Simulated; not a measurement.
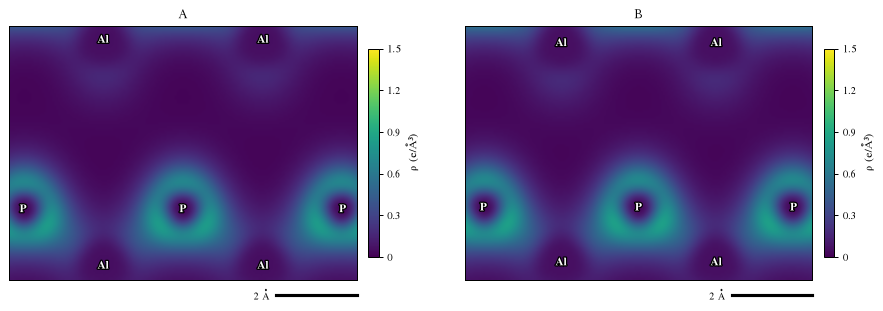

AlP. The valence pseudo-density of two cells that differ in size, on the (011̄) plane of each (indices in the axes of the calculation cell), at one length scale and on one colour scale: A has 21.8 Å³ an atom and B 19.9.

The calculation used an electronic-structure code, DFT, r2SCAN, plane waves, PAW.

In a PAW calculation such maps are meaningful between the atoms, not at the nuclei.

The larger cell:

```cif
data_structure
_symmetry_space_group_name_H-M 'P 1'
_symmetry_Int_Tables_number 1
_cell_length_a 3.9514
_cell_length_b 3.9514
_cell_length_c 3.9514
_cell_angle_alpha 60.000
_cell_angle_beta 60.000
_cell_angle_gamma 60.000
_cell_volume 43.62
loop_
_atom_site_label
_atom_site_type_symbol
_atom_site_fract_x
_atom_site_fract_y
_atom_site_fract_z
_atom_site_occupancy
Al1 Al 0.00000 0.00000 0.00000 1
P1 P 0.25000 0.25000 0.25000 1
```

The smaller cell: a = 3.835 Å, b = 3.835 Å, c = 3.835 Å, α = 60.00°, β = 60.00°, γ = 60.00°.

Q: What changes from the larger cell to the smaller?

A: From the larger cell to the smaller, the shortest Al–P contact goes from 2.42 to 2.35 Å, and the density at its midpoint from 0.49 to 0.54 e/Å³; the pressure goes from −4.8 to 2.9 GPa; the Kohn–Sham gap goes from 2.0 eV to 1.9 eV.

Run times: of two timed runs behind this (r2SCAN single point; inputs of 2 atoms), the shorter needed 1.5 s of wall time and the longer 1.6 s, on 2 threads of AMD EPYC 7R13 (Zen 3). Launch command: `dft run input.yaml --threads 2 --pin off --max-ram 20275MiB --backend cpu --events-out ev --progress --plain --runs-dir out`. The hosts were shared, so the times are rough. The program was a development build.
